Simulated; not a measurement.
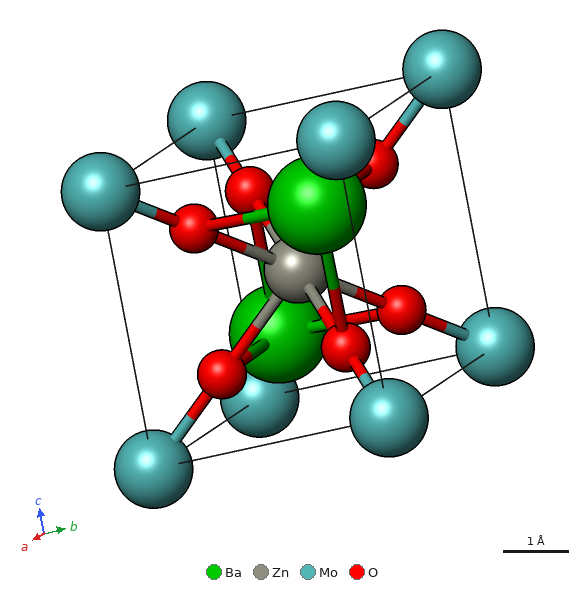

A ball-and-stick rendering, viewed slightly off an axis. Thin lines show the simulation cell, with boundary atoms drawn in all their periodic places.

Computational set-up: DFT, PAW plane waves, r2SCAN+U, wavefunction cutoff 500 eV, k-points on a 6×6×6 grid, Fermi-Dirac smearing of 0.1 eV, U_eff = 7.49 eV on Zn d, no spin polarisation.

**What does a Bader analysis give?**

Ba +1.61 e; Zn +1.38 e; Mo +2.83 e; O -1.24 e.

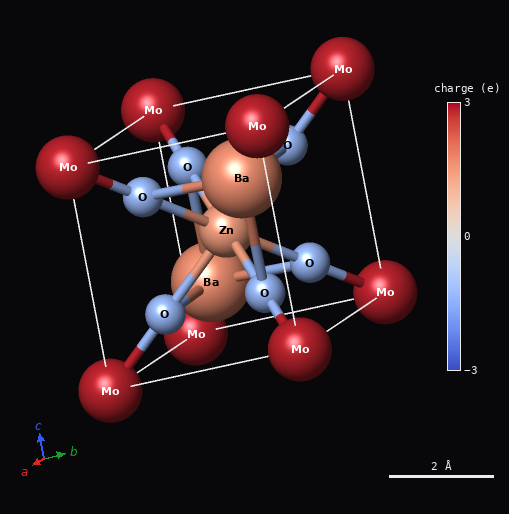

The atoms coloured by those charges.

Its origin is a generated cell, made by putting these elements into a known structure type (the compound may or may not exist in this form). Atoms and cell were optimised with DFT, PAW plane waves, r2SCAN+U.

Run time: the run behind this (10 atoms in its input) took 1.7 min of wall time on 2 threads of Arm Neoverse V1. The host was shared with other jobs. The program was a development build.
